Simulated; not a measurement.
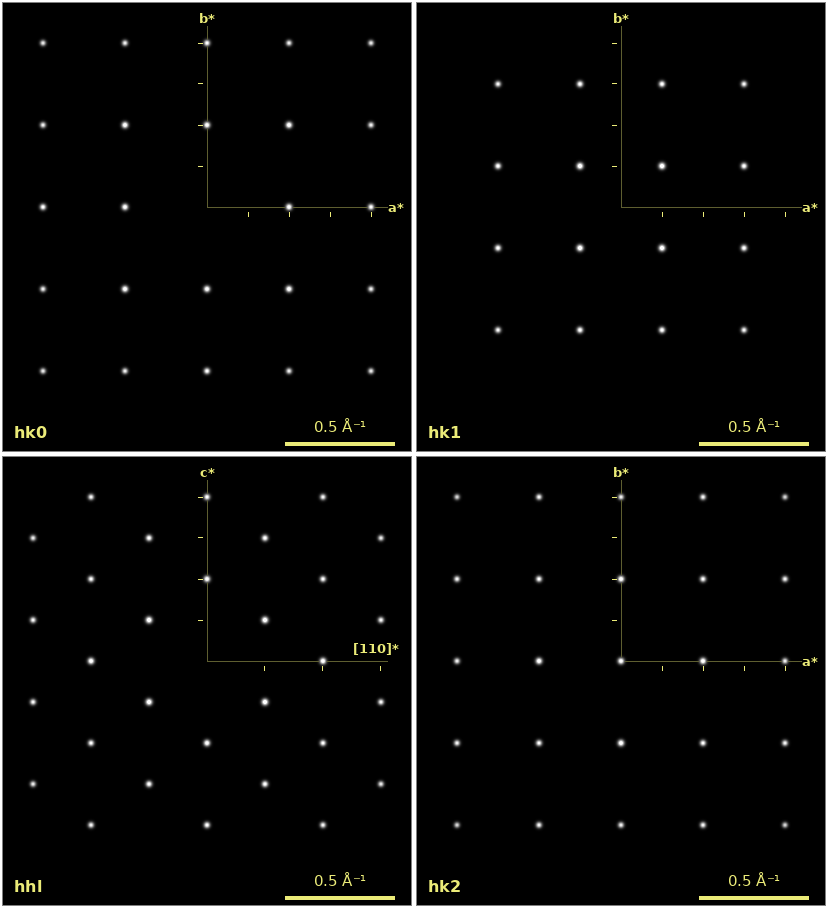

Four undistorted layers of reciprocal space, calculated for a single crystal (X-rays, kinematic |F|², B = 0.5 Å²). Tick marks count the reciprocal lattice steps of the conventional cell along each axis.

The compound is EuN. Structure: the end point of a relaxation with DFT PBEsol, scalar-relativistic, plane waves, PAW; the starting structure was generated, so it need not be a known form of this composition.

### Read the reciprocal cell and give the direct cell.

a* = 0.189, b* = 0.189, c* = 0.189 Å⁻¹; the cell is cubic with a = 5.30 Å.

### Which reflection conditions do the layers show?

Reflections are present only under these conditions. hkl: h + k = 2n, h + l = 2n; hk0: h = 2n, k = 2n; hhl: h + l = 2n; h00: h = 2n. The lattice is face-centred (F).

### Which space groups fit?

The intensities have Laue symmetry m-3m (the hk0 layer shows 4mm, hk1 shows 4mm). With these conditions the candidates are F432 (No. 209), F-43m (No. 216), Fm-3m (No. 225). Diffraction geometry alone does not choose among them; the structure has F-43m.

Timing: the PBEsol elastic-constant run behind this (2 atoms in its input) took 95 s (wall time) on 4 threads (processor not recorded). The program was a development build.
